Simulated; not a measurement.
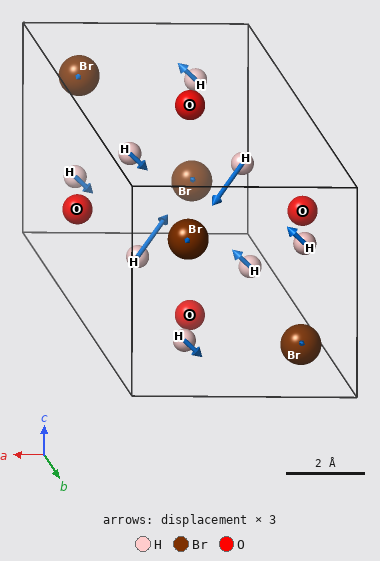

This is a relaxation of crystalline H$_{3}$BrO (built on the Ca3SiO-74 type type). The starting structure is drawn; blue arrows show the displacements (the part carried along by the change of the cell is left out), magnified 3 times.

A ball-and-stick model of the cell of the calculation, seen from a free direction.

Level of theory: DFT, PBEsol, plane waves, PAW. Set-up: plane-wave cutoff 420 eV; k-point mesh 6 × 6 × 6; occupations fermi dirac; smearing width 0.03 eV; no spin polarisation; cell and atoms relaxed; force threshold 0.01 eV/Å; at most 120 steps.

Q: Atoms of which element are displaced furthest, and by how much?

A: Hydrogen: up to 0.51 Å, against 0.05 Å for bromine.

Q: What happened in the run?

A: The largest moves relative to the cell, 0.51 Å, are those of H atoms. Largest moves by element: H 0.51 Å, Br 0.05 Å. O stays in place. The volume changes by −26.2 %, with a = b = c 5.842 → 7.057 Å (+20.8 %), α 120.1° → 147.9°, β 90.1° → 47.5°, γ 119.9° → 146.0°. Near-neighbour distances that change, for instance: Br–Br 4.123 → 2.768 Å, Br–H 2.735 → 1.465 Å, Br–Br 4.142 → 2.916 Å, Br–H 2.925 → 2.074 Å. New near contacts form: Br–Br (4.12 → 2.77 Å), Br–H (2.73 → 1.47 Å). The space group stays Imma (No. 74). Over 32 accepted moves (40 points after the start) the energy falls by 1226 meV per atom. Largest force component: 0.17 eV/Å at the start, 0.0016 eV/Å at the end. The pressure goes from −18.16 to 0.01 GPa. The line search rejected the trial steps at points 14, 23 of the run, counted from 0. The SCF was repeated 6 times at an unchanged geometry on a basis and grid sized afresh for the cell, which shifted the energy by 22.8 meV per atom at most.

Limits of the set-up: without a dispersion correction the spacing of layers or molecules that only dispersion holds together is unreliable.

Time and hardware: the PBEsol relaxation behind this (10 atoms in its input) needed 82 s (wall time) on 4 threads of Arm Neoverse V1, with a peak memory of 0.51 GiB. The command was `dft run input.yaml --threads 4 --pin off --max-ram 4608MiB --backend cpu --events-out ev --progress --plain --runs-dir out`. The host was shared with other jobs. The program was a development build.
